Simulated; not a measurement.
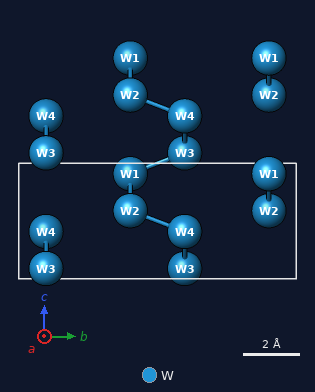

Solid W (built on the black phosphorus_64 type) (coarse preliminary run), before the relaxation. The picture is a ball-and-stick view of the conventional cell (2 times the calculation's cell), repeated 1 × 1 × 2 with one cell outlined, seen along the a axis. Lengths and directions refer to the drawn axes.

Case: black phosphorus type (Cmce, No. 64).

Level of theory: DFT r2SCAN, scalar-relativistic, plane waves, PAW.

Input file:
```yaml
crystal:
  lattice:
    - [1.5833182685, -5.0226108215, 0.0]
    - [1.5833182685, 5.0226108215, 0.0]
    - [0.0, 0.0, 4.1902924568]
  atoms:
    - { symbol: W, position: [0.098, 0.902, 0.91] }
    - { symbol: W, position: [0.598, 0.402, 0.59] }
    - { symbol: W, position: [0.902, 0.098, 0.09] }
    - { symbol: W, position: [0.402, 0.598, 0.41] }
basis:
  ecutwfc: 500
kpoints:
  mp_grid: { grid: [6, 6, 4] }
hamiltonian:
  xc: r2scan
scf:
  occupations: { method: gaussian, width: 0.1 }
  lower_state_search: "off"
output:
  forces: true
  stress: true
  eigenvalues: true
relax:
  adjacent_minimum: "off"
  f_tol: 0.04
  max_steps: 70
  cell: { stress_tol: 0.4 }
```

> Predict the outcome.

After 6 accepted moves (8 points after the start) the energy has fallen by 4454 meV per atom. Largest force component: 13 eV/Å at the start, 0.0098 eV/Å at the end. Pressure: 118.12 GPa at the start and 0.05 GPa at the end. The line search rejected the trial step at point 5 of the run, counted from 0. The SCF was repeated once at an unchanged geometry on a basis and grid sized afresh for the cell, which shifted the energy by 0.1 meV per atom at most. The largest moves relative to the cell, 0.52 Å, are those of W1, W2, W3 and W4. W3 goes along [0 1 −3]. The volume changes by +0.5 %, with a 3.167 → 3.077 Å (−2.8 %), b 10.045 → 9.932 Å (−1.1 %), c 4.190 → 4.384 Å (+4.6 %). Some distances before and after: W1–W3 3.522 → 2.791 Å, W1–W2 2.075 → 2.678 Å, W1–W2 (another image) 3.260 → 2.678 Å, W1–W3 (another image) 2.108 → 2.638 Å. New near contacts form: W1–W2 (3.26 → 2.68 Å), W1–W3 (3.52 → 2.79 Å), W2–W4 (3.52 → 2.79 Å), W3–W4 (3.26 → 2.68 Å). Among the angles between lasting bonds that change: W2–W1–W2 99.5° → 70.1°, W2–W1–W3 103.4° → 90.0°. The space group (tolerance 0.01 Å) goes from Cmce (No. 64) to Fmmm (No. 69).

Step by step:

| step | E − E(0), meV/atom | largest force component, eV/Å | pressure, GPa | volume, Å³/atom | note |
| --- | --- | --- | --- | --- | --- |
| 0 | 0.00 | 13.2897 | 118.12 | 16.661 |  |
| 1 | -3281.50 | 5.9570 | 22.99 | 18.304 |  |
| 2 | -4259.22 | 1.9374 | -2.17 | 17.460 |  |
| 3 | -4420.08 | 0.5261 | 12.28 | 16.104 |  |
| 4 | -4440.04 | 0.1612 | -2.63 | 16.896 |  |
| 5 | -4439.93 | 0.0959 | 0.26 | 16.785 | rejected |
| 6 | -4453.35 | 0.0040 | -0.47 | 16.778 |  |
| 7 | -4453.47 | 0.0096 | 0.05 | 16.747 |  |
| 8 | -4453.55 | 0.0098 | 0.05 | 16.747 | same geometry, new basis |

Final geometry:

```
CELL_PARAMETERS angstrom
1.53859 -4.96602 0.00000
1.53859 4.96602 0.00000
0.00000 0.00000 4.38370
ATOMIC_POSITIONS crystal
W 0.13278 0.86722 0.99999
W 0.63278 0.36722 0.50001
W 0.86722 0.13278 0.00001
W 0.36722 0.63278 0.49999
```

The end point in the same view:

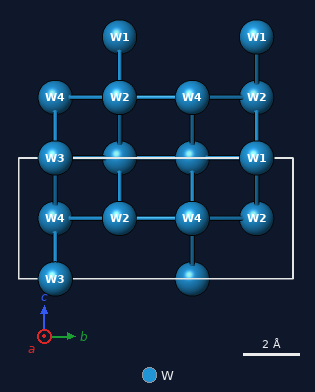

Limits of the set-up: the k-point mesh may be coarse for a cell with partly filled bands.

Timing: the r2SCAN cell relaxation behind this (4 atoms in its input) took 21 s on 4 threads (processor not recorded). The program was a development build.
